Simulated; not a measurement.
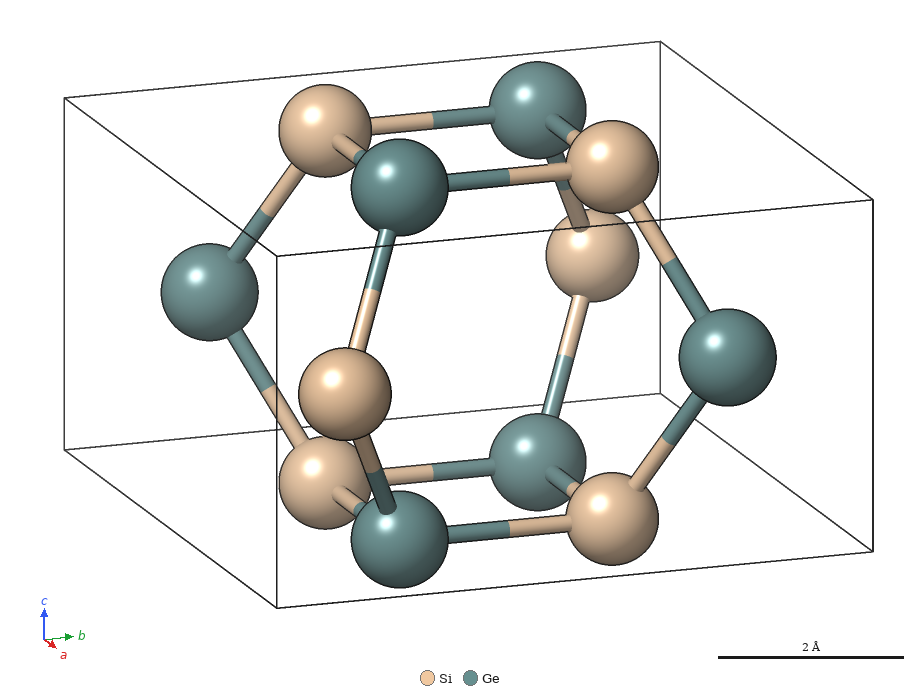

The figure gives a ball-and-stick picture of the atoms, viewed slightly off an axis. The frame is the simulation cell; atoms at its boundary are shown with their periodic copies.

```xyz
8
Lattice="6.8536 0.0000 0.0000 0.0000 6.8536 0.0000 0.0000 0.0000 3.9541" Properties=species:S:1:pos:R:3 pbc="T T T"
Si    4.6426    4.6426    0.0000
Si    1.2158    5.6378    1.9770
Si    5.6378    1.2158    1.9770
Si    2.2110    2.2110    0.0000
Ge    5.6218    5.6218    1.9770
Ge    1.2318    1.2318    1.9770
Ge    4.6586    2.1950    0.0000
Ge    2.1950    4.6586    0.0000
```

Method used: DFT PBE, scalar-relativistic, plane waves, PAW. It ran with E_cut = 420 eV, 6×6×10 k-points, Gaussian smearing of 0.1 eV, no spin polarisation.

Q: What does a Bader analysis give?

A: Si +0.22 e; Ge -0.22 e. Little charge moves, as in a metallic or covalent solid.

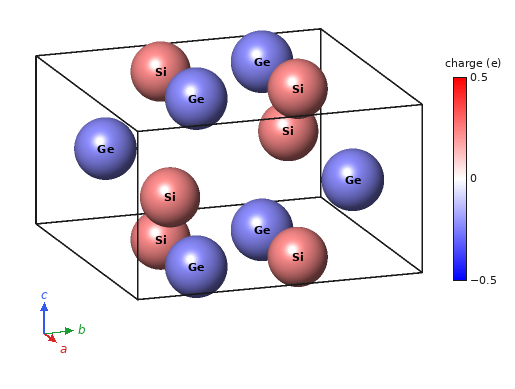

The atoms coloured by those charges.

It goes back to a structure type filled with these elements by a generator (whether the compound takes this form wasn't checked). Earlier steps of the study may have refined or changed the cell and positions. It was run through an electronic-structure code as a DFT input.

Time and hardware: the PBE single point behind this (8 atoms in its input) took 4.1 min of wall time on one thread of Arm Neoverse V1, with a peak memory of 0.98 GiB. Command: `dft run input.yaml --threads 1 --pin off --max-ram 2560MiB --backend cpu --events-out ev --progress --plain --runs-dir out`. The host was shared, and the program was a development build.
